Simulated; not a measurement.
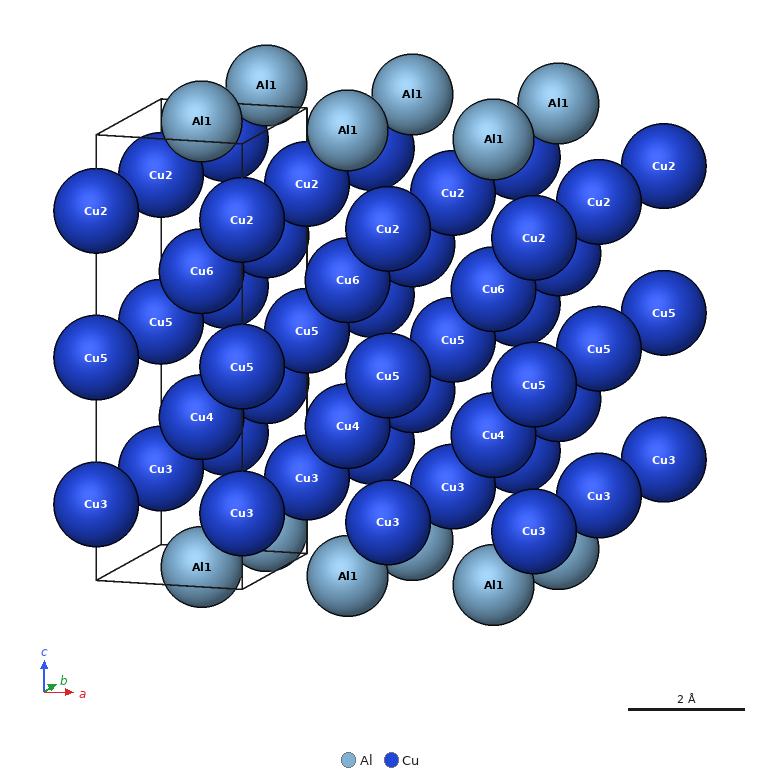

Fig. 1: The structure as given in the input (spheres-only view of the cell of the calculation, repeated 3 × 2 × 1, seen slightly off an axis; atoms are numbered from 1 in the order of the input). An atom can appear more than once, as a periodic image.

## Two runs on AlCu$_{5}$

System: AlCu$_{5}$ (6 atoms in the cell).
Method of run 1: DFT, PBE, plane waves, PAW, Ueff = 1 eV on Cu d, no spin polarisation.

The structure was made by a generator, so it may or may not be a known phase. Text and figures count atoms from 1; the logs count them from 0 in places.

### Input file, run 1
```yaml
crystal:
  lattice:
    - [2.6673153831, 0.0, 0.0]
    - [0.0, 3.5489596124, 0.0]
    - [0.0, 0.0, 7.8589648568]
  atoms:
    - { symbol: Al, position: [0.5, 0.5, 0.0] }
    - { symbol: Cu, position: [0.0, 0.0, 0.8295071757] }
    - { symbol: Cu, position: [0.0, 0.0, 0.1704928243] }
    - { symbol: Cu, position: [0.5, 0.5, 0.3362873296] }
    - { symbol: Cu, position: [0.0, 0.0, 0.5] }
    - { symbol: Cu, position: [0.5, 0.5, 0.6637126704] }
basis:
  ecutwfc: 420
kpoints:
  mp_grid: { grid: [14, 10, 6] }
hamiltonian:
  xc: pbe
  hubbard: { sites: [{ species: Cu, l: d, u_eff: 1.0 }], double_counting: fll }
scf:
  occupations: { method: gaussian, width: 0.1 }
  initial_density: { chi_scale: 0.0 }
output:
  forces: true
  eigenvalues: true
  stress: true
```

Launched with:
```bash
dft run input.yaml --threads 4 --pin off --max-ram 8192MiB --backend cpu --events-out ev --progress --plain --runs-dir out
```

Hardware: 4 threads of Intel Xeon (Granite Rapids), 64 GiB of memory available, shared host.

### Output, shortened to warnings, some set-up lines, iterations and results (run 1)
```
Basis set: ecut = 420 eV, 1453 PW (Γ), exchange–correlation on 36×48×108 points (8 copies of the dense FFT grid, shifted against one another)
Symmetry: 8 space group operations
k-points: 192 of 840
Initial density: superposition of atomic densities (chi_scale 0, normalization cell)
[...]
SCF iter   1: F=—  HF=-33668.684812 eV  |F-HF|=—  |Δ(HF+E_count)|=         —  Δρ=2.53e-1  dr2=3.35e1  ethr=3.10e-3  ⟨swp⟩=5.1  Hψ=37013  notcnv=0  defer=64
SCF iter   2: F=—  HF=-33666.679178 eV  |F-HF|=—  |Δ(HF+E_count)|=    2.01e0  Δρ=1.22e-1  dr2=4.18e0  ethr=3.10e-3  ⟨swp⟩=3.0  Hψ=29852  notcnv=0  defer=688
SCF iter   3: F=—  HF=-33663.773586 eV  |F-HF|=—  |Δ(HF+E_count)|=    2.91e0  Δρ=4.95e-2  dr2=1.84e0  ethr=3.10e-3  ⟨swp⟩=3.0  Hψ=24517  notcnv=0  defer=712
SCF iter   4: F=—  HF=-33663.352280 eV  |F-HF|=—  |Δ(HF+E_count)|=   4.21e-1  Δρ=1.27e-2  dr2=1.44e-1  ethr=1.88e-3  ⟨swp⟩=2.0  Hψ=14263  notcnv=0  defer=708
SCF iter   5: F=—  HF=-33663.450815 eV  |F-HF|=—  |Δ(HF+E_count)|=   9.85e-2  Δρ=2.75e-2  dr2=3.35e-1  ethr=1.47e-4  ⟨swp⟩=2.0  Hψ=20911  notcnv=0  defer=704
SCF iter   6: F=—  HF=-33663.387865 eV  |F-HF|=—  |Δ(HF+E_count)|=   6.29e-2  Δρ=4.96e-3  dr2=1.06e-2  ethr=1.47e-4  ⟨swp⟩=2.0  Hψ=19373  notcnv=0  defer=705
SCF iter   7: F=—  HF=-33663.385879 eV  |F-HF|=—  |Δ(HF+E_count)|=   1.99e-3  Δρ=1.57e-3  dr2=1.47e-3  ethr=1.08e-5  ⟨swp⟩=2.0  Hψ=15276  notcnv=0  defer=705
SCF iter   8: F=—  HF=-33663.385981 eV  |F-HF|=—  |Δ(HF+E_count)|=   1.03e-4  Δρ=1.99e-3  dr2=1.78e-3  ethr=1.50e-6  ⟨swp⟩=2.0  Hψ=19283  notcnv=0  defer=705
SCF iter   9: F=—  HF=-33663.385698 eV  |F-HF|=—  |Δ(HF+E_count)|=   2.84e-4  Δρ=9.19e-4  dr2=3.79e-4  ethr=1.50e-6  ⟨swp⟩=2.2  Hψ=13446  notcnv=0  defer=705
SCF iter  10: F=—  HF=-33663.385623 eV  |F-HF|=—  |Δ(HF+E_count)|=   7.51e-5  Δρ=1.72e-4  dr2=1.49e-5  ethr=3.86e-7  ⟨swp⟩=2.0  Hψ=14811  notcnv=0  defer=705
SCF iter  11: F=—  HF=-33663.385620 eV  |F-HF|=—  |Δ(HF+E_count)|=   2.51e-6  Δρ=1.89e-5  dr2=4.50e-7  ethr=1.52e-8  ⟨swp⟩=2.0  Hψ=15289  notcnv=0  defer=705
SCF iter  12: F=-33663.385620 eV  HF=-33663.385620 eV  |F-HF|=3.61e-8  |Δ(HF+E_count)|=   3.89e-8  Δρ=6.05e-6  dr2=4.07e-8  ethr=1.02e-10  ⟨swp⟩=9.4  Hψ=51275  notcnv=0
SCF 1 converged in 12 iterations: F = -33663.385620 eV  dr2 = 4.07e-8
SCF converged after 12 iterations
Free energy (F): -33663.385620 eV
Harris-Foulkes:  -33663.385620 eV  (|F-HF|=3.61e-8)
Internal energy: -33663.377760 eV  (E = F + TS)
E sigma→0 (E₀):  -33663.381690 eV
Entropy (-TS):   -0.007860 eV (-1.310 meV/atom)
Fermi energy:    15.146122 eV
--- Per-component energies (eV) ---
  E_band       = -1947.355311
  E_kinetic    = 1524.484439
  E_local      = -24095.864957  (includes V_loc(G=0)·N_el)
  E_nonlocal   = 1963.856951
  E_hartree    = 10781.111497
  E_xc         = -487.838186
  E_vxc        = -607.239393  (∫ρ·V_xc dr)
  E_hubbard    = 0.509082  (on-site DFT+U / exact-exchange correction)
  E_vhub       = -23.460623  (the Hubbard potential's part of the band-sum identity)
  E_paw        = -8786.287369  (= ΣΔE_a)
  E_vpaw       = -2271.349579  (= ΣTr[D̂ρ^β])
  E_aug_tail   = 0.001283  (compensation charges beyond the density's cutoff)
  E_ewald      = -14563.350501
  E_smearing   = -0.007860  (= −TS)
  E_closure    = -0.000000  (closes the sum)
  Σ components = -33663.385620   (vs F -33663.385620, Δ=0.00e0)
--- Forces (eV/Å), atoms counted from 1 ---
  atom   1  Al     0.00000000     0.00000000     0.00000000
  atom   2  Cu     0.00000000     0.00000000    -0.00641944
  atom   3  Cu     0.00000000     0.00000000     0.00641944
  atom   4  Cu     0.00000000     0.00000000     0.00425671
  atom   5  Cu     0.00000000     0.00000000     0.00000000
  atom   6  Cu     0.00000000     0.00000000    -0.00425671
  max |Σ_I F_I| component: 0.00e0 eV/Å
--- Stress (GPa, compression-positive) ---
        0.256672       0.000000       0.000000
        0.000000       0.412333       0.000000
        0.000000       0.000000       0.429235
  P = ⅓ Tr σ = 0.3661 GPa (3.661 kbar)
Occupation matrices written to [file]
```

For run 2 the input was changed thus:
```diff
-    - [2.6673153831, 0.0, 0.0]
-    - [0.0, 3.5489596124, 0.0]
-    - [0.0, 0.0, 7.8589648568]
+    - [2.7540070757, 0.0, 0.0]
+    - [0.0, 3.6650174941, 0.0]
+    - [0.0, 0.0, 8.1076007628]
-    - { symbol: Cu, position: [0.0, 0.0, 0.8295071757] }
-    - { symbol: Cu, position: [0.0, 0.0, 0.1704928243] }
-    - { symbol: Cu, position: [0.5, 0.5, 0.3362873296] }
+    - { symbol: Cu, position: [0.0, 0.0, 0.8292291202] }
+    - { symbol: Cu, position: [0.0, 0.0, 0.1707708798] }
+    - { symbol: Cu, position: [0.5, 0.5, 0.3364912011] }
-    - { symbol: Cu, position: [0.5, 0.5, 0.6637126704] }
+    - { symbol: Cu, position: [0.5, 0.5, 0.6635087989] }
+  symmetry: { detect: false }
-  hubbard: { sites: [{ species: Cu, l: d, u_eff: 1.0 }], double_counting: fll }
-  initial_density: { chi_scale: 0.0 }
+  initial_density: { chi_scale: 0.3 }
```

Predict how the results change.

The total energies belong to different models, so their difference says nothing on which is more stable or more accurate. The pressure goes from 0.37 to −10.07 GPa. The volume per atom goes from 12.40 to 13.64 Å³. The SCF takes 13 iterations against 12. The irreducible k-points go from 192 to 424. The plane waves at Γ go from 1453 to 1611. On the same kind of shared host run 2 took about 3.2 times as long.

### Output, shortened to warnings, some set-up lines, iterations and results (run 2)
```
Basis set: ecut = 420 eV, 1611 PW (Γ), exchange–correlation on 40×50×120 points (8 copies of the dense FFT grid, shifted against one another)
Symmetry: 1 space group operations
k-points: 424 of 840 (time reversal used)
Initial density: superposition of atomic densities (chi_scale 0.3, normalization cell, long waves kept (reshape's long-wave potential 0.38 eV rms))
[...]
SCF iter   1: F=—  HF=-33672.032929 eV  |F-HF|=—  |Δ(HF+E_count)|=         —  Δρ=3.10e-1  dr2=8.63e1  ethr=3.10e-3  ⟨swp⟩=5.6  Hψ=85450  notcnv=0  defer=141
SCF iter   2: F=—  HF=-33665.893019 eV  |F-HF|=—  |Δ(HF+E_count)|=    6.14e0  Δρ=1.10e-1  dr2=2.05e1  ethr=3.10e-3  ⟨swp⟩=2.5  Hψ=50853  notcnv=0  defer=1292
SCF iter   3: F=—  HF=-33664.320665 eV  |F-HF|=—  |Δ(HF+E_count)|=    1.57e0  Δρ=5.59e-2  dr2=5.99e0  ethr=3.10e-3  ⟨swp⟩=2.1  Hψ=31523  notcnv=0  defer=1440
SCF iter   4: F=—  HF=-33663.789821 eV  |F-HF|=—  |Δ(HF+E_count)|=   5.31e-1  Δρ=2.37e-2  dr2=1.63e0  ethr=3.10e-3  ⟨swp⟩=2.1  Hψ=34898  notcnv=0  defer=1436
SCF iter   5: F=—  HF=-33663.714375 eV  |F-HF|=—  |Δ(HF+E_count)|=   7.54e-2  Δρ=7.67e-3  dr2=3.11e-1  ethr=1.67e-3  ⟨swp⟩=2.0  Hψ=31362  notcnv=0  defer=1525
SCF iter   6: F=—  HF=-33663.657863 eV  |F-HF|=—  |Δ(HF+E_count)|=   5.65e-2  Δρ=4.38e-3  dr2=1.72e-2  ethr=3.17e-4  ⟨swp⟩=2.1  Hψ=36259  notcnv=0  defer=1526
SCF iter   7: F=—  HF=-33663.663126 eV  |F-HF|=—  |Δ(HF+E_count)|=   5.26e-3  Δρ=4.91e-3  dr2=2.05e-2  ethr=1.76e-5  ⟨swp⟩=2.0  Hψ=48185  notcnv=0  defer=1491
SCF iter   8: F=—  HF=-33663.659896 eV  |F-HF|=—  |Δ(HF+E_count)|=   3.23e-3  Δρ=1.32e-3  dr2=3.19e-3  ethr=1.76e-5  ⟨swp⟩=2.0  Hψ=32522  notcnv=0  defer=1467
SCF iter   9: F=—  HF=-33663.659529 eV  |F-HF|=—  |Δ(HF+E_count)|=   3.67e-4  Δρ=3.61e-4  dr2=1.24e-4  ethr=3.25e-6  ⟨swp⟩=1.3  Hψ=24664  notcnv=0  defer=1461
SCF iter  10: F=—  HF=-33663.659544 eV  |F-HF|=—  |Δ(HF+E_count)|=   1.45e-5  Δρ=2.07e-4  dr2=6.25e-5  ethr=1.26e-7  ⟨swp⟩=2.4  Hψ=37403  notcnv=0  defer=1461
SCF iter  11: F=—  HF=-33663.659547 eV  |F-HF|=—  |Δ(HF+E_count)|=   3.84e-6  Δρ=3.16e-5  dr2=1.16e-6  ethr=6.38e-8  ⟨swp⟩=1.5  Hψ=24860  notcnv=0  defer=1461
SCF iter  12: F=—  HF=-33663.659548 eV  |F-HF|=—  |Δ(HF+E_count)|=   1.55e-7  Δρ=9.96e-6  dr2=9.37e-8  ethr=1.02e-10  ⟨swp⟩=8.9  Hψ=124389  notcnv=0
SCF iter  13: F=-33663.659547 eV  HF=-33663.659548 eV  |F-HF|=3.31e-8  |Δ(HF+E_count)|=   2.13e-8  Δρ=5.14e-6  dr2=1.74e-8  ethr=9.57e-11  ⟨swp⟩=4.0  Hψ=86415  notcnv=0
SCF 1 converged in 13 iterations: F = -33663.659547 eV  dr2 = 1.74e-8
SCF converged after 13 iterations
Free energy (F): -33663.659547 eV
Harris-Foulkes:  -33663.659548 eV  (|F-HF|=3.31e-8)
Internal energy: -33663.650772 eV  (E = F + TS)
E sigma→0 (E₀):  -33663.655160 eV
Entropy (-TS):   -0.008776 eV (-1.463 meV/atom)
Fermi energy:    13.450691 eV
--- Per-component energies (eV) ---
  E_band       = -2082.367652
  E_kinetic    = 1516.135413
  E_local      = -24859.375133  (includes V_loc(G=0)·N_el)
  E_nonlocal   = 1963.764357
  E_hartree    = 11085.953529
  E_xc         = -483.421122
  E_vxc        = -601.242355  (∫ρ·V_xc dr)
  E_paw        = -8787.262260  (= ΣΔE_a)
  E_vpaw       = -2273.540171  (= ΣTr[D̂ρ^β])
  E_aug_tail   = 0.001402  (compensation charges beyond the density's cutoff)
  E_ewald      = -14099.446958
  E_smearing   = -0.008776  (= −TS)
  E_closure    = 0.000000  (closes the sum)
  Σ components = -33663.659547   (vs F -33663.659547, Δ=0.00e0)
--- Forces (eV/Å), atoms counted from 1 ---
  atom   1  Al     0.00000000    -0.00000000     0.00000019
  atom   2  Cu     0.00000000    -0.00000000    -0.00755592
  atom   3  Cu    -0.00000000    -0.00000000     0.00755558
  atom   4  Cu     0.00000000    -0.00000000     0.00582101
  atom   5  Cu    -0.00000000    -0.00000000    -0.00000025
  atom   6  Cu    -0.00000000    -0.00000000    -0.00582128
  max |Σ_I F_I| component: 6.69e-7 eV/Å
--- Stress (GPa, compression-positive) ---
      -10.052470       0.000000       0.000000
        0.000000     -10.042538       0.000000
        0.000000       0.000000     -10.127462
  P = ⅓ Tr σ = -10.0742 GPa (-100.742 kbar)
```

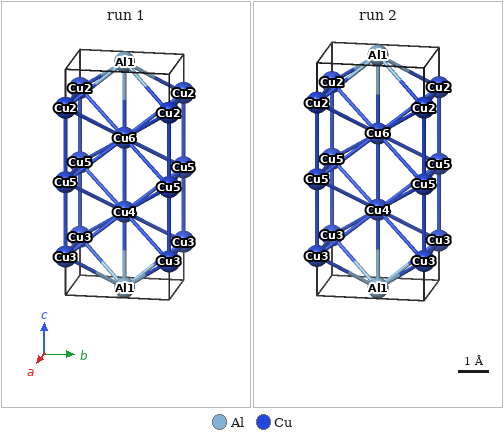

Fig. 2: The two input geometries at one scale (ball-and-stick view of the cell of the calculation, seen slightly off an axis). The atoms keep their places relative to the cell (all moves are under 0.005 Å). Cell: a 2.667 → 2.754 Å (+3.3 %), b 3.549 → 3.665 Å (+3.3 %), c 7.859 → 8.108 Å (+3.2 %). Volume +10.0 %. Among the contacts that change: Cu2–Cu3 2.680 → 2.769 Å, Cu2–Cu2 2.667 → 2.754 Å, Al1–Al1 2.667 → 2.754 Å, Al1–Cu4 2.643 → 2.728 Å.

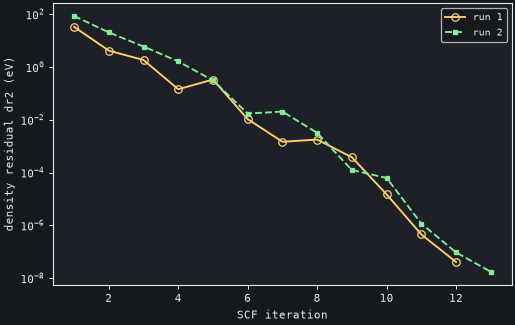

Fig. 3: Convergence of the two runs: density residual dr2 against the SCF iteration. Run 1 takes 12 iterations in all, and run 2 takes 13.

### The two runs side by side

| quantity | run 1 | run 2 |
| --- | --- | --- |
| outcome | converged | converged |
| free energy per atom (eV) | −5610.5643 | −5610.6099 |
| energy per atom, smearing taken to zero (eV) | −5610.5636 | −5610.6092 |
| gap on the mesh (eV) | 0.00 | 0.00 |
| pressure (GPa) | 0.37 | −10.07 |
| volume per atom (Å³) | 12.40 | 13.64 |
| largest force (eV/Å) | 0.006 | 0.008 |
| SCF iterations | 12 | 13 |
| irreducible k-points | 192 | 424 |
| plane waves at Γ | 1453 | 1611 |
| wall time (shared host) | 10 s | 32 s |

For run 2: The cell is under a tension of 10.1 GPa at this level, so it is not at its volume of zero pressure.
